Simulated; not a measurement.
```yaml
crystal:
  lattice:
    - [5.79848, 0.00000, -0.00060]
    - [0.00000, 10.03818, 0.00000]
    - [-1.92004, 0.00000, 6.31442]
  atoms:
    - { symbol: Ni, position: [0.00000, 0.66660, 0.00000] }
    - { symbol: Ni, position: [0.50000, 0.16660, 0.00000] }
    - { symbol: Ni, position: [0.00000, 0.33340, 0.00000] }
    - { symbol: Ni, position: [0.50000, 0.83340, 0.00000] }
    - { symbol: P, position: [0.05775, 0.00000, 0.17113] }
    - { symbol: P, position: [0.55775, 0.50000, 0.17113] }
    - { symbol: P, position: [0.44225, 0.50000, 0.82887] }
    - { symbol: P, position: [0.94225, 0.00000, 0.82887] }
    - { symbol: S, position: [0.25166, 0.17128, 0.24105] }
    - { symbol: S, position: [0.75166, 0.67128, 0.24105] }
    - { symbol: S, position: [0.24834, 0.67128, 0.75895] }
    - { symbol: S, position: [0.74834, 0.17128, 0.75895] }
    - { symbol: S, position: [0.26141, 0.00000, 0.75825] }
    - { symbol: S, position: [0.76141, 0.50000, 0.75825] }
    - { symbol: S, position: [0.23859, 0.50000, 0.24175] }
    - { symbol: S, position: [0.73859, 0.00000, 0.24175] }
    - { symbol: S, position: [0.25166, 0.82872, 0.24105] }
    - { symbol: S, position: [0.75166, 0.32872, 0.24105] }
    - { symbol: S, position: [0.24834, 0.32872, 0.75895] }
    - { symbol: S, position: [0.74834, 0.82872, 0.75895] }
```

Space group C2/m; computed pressure about 2 GPa in this cell; spin-polarised.

Theory: DFT HSE06, scalar-relativistic, plane waves, PAW.

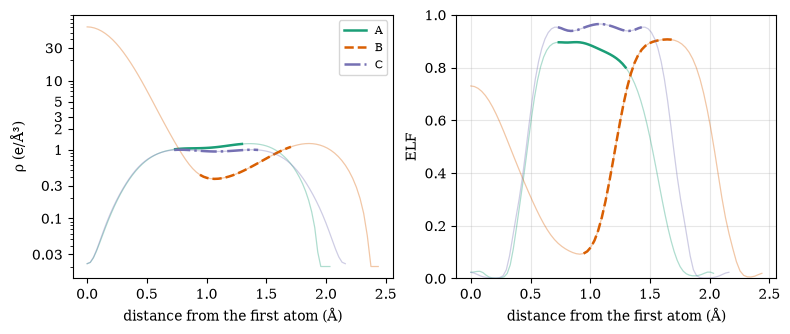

NiPS3. Valence electron density and electron localisation function along straight lines between neighbouring atoms. Thin, pale parts lie inside the atomic spheres.

In a PAW calculation such maps are meaningful between the atoms, not at the nuclei.

Which curve belongs to which contact (Ni–S, P–P and P–S)? The first atom named is at distance zero.

Curve A: P–S (2.03 Å): ρ at the midpoint is about 1.1 e/Å³; the ELF peaks at about 0.90 between the atoms; a covalent bond. Curve B: Ni–S (2.44 Å): ρ is about 0.42 e/Å³ halfway, with its minimum of 0.38 e/Å³ about 1.1 Å from Ni; the ELF peaks at about 0.90 in the valence shell of S, 0.8 Å from its nucleus, and is about 0.50 at the midpoint. Curve C: P–P (2.16 Å): the density is about 0.94 e/Å³ at the midpoint; the ELF peaks at about 0.95 between the atoms; a shared electron pair.

The HSE06 single point behind this (20 atoms in its input) took 1.8 min (wall time) on 8 threads of Intel Xeon 6975P-C (Granite Rapids), with a peak memory of 6.9 GiB. Launch command: `dft run input.yaml --threads 8 --pin off --max-ram 24576MiB --backend cpu --events-out ev --progress --plain --runs-dir out`. The host was shared, and the program was a development build.
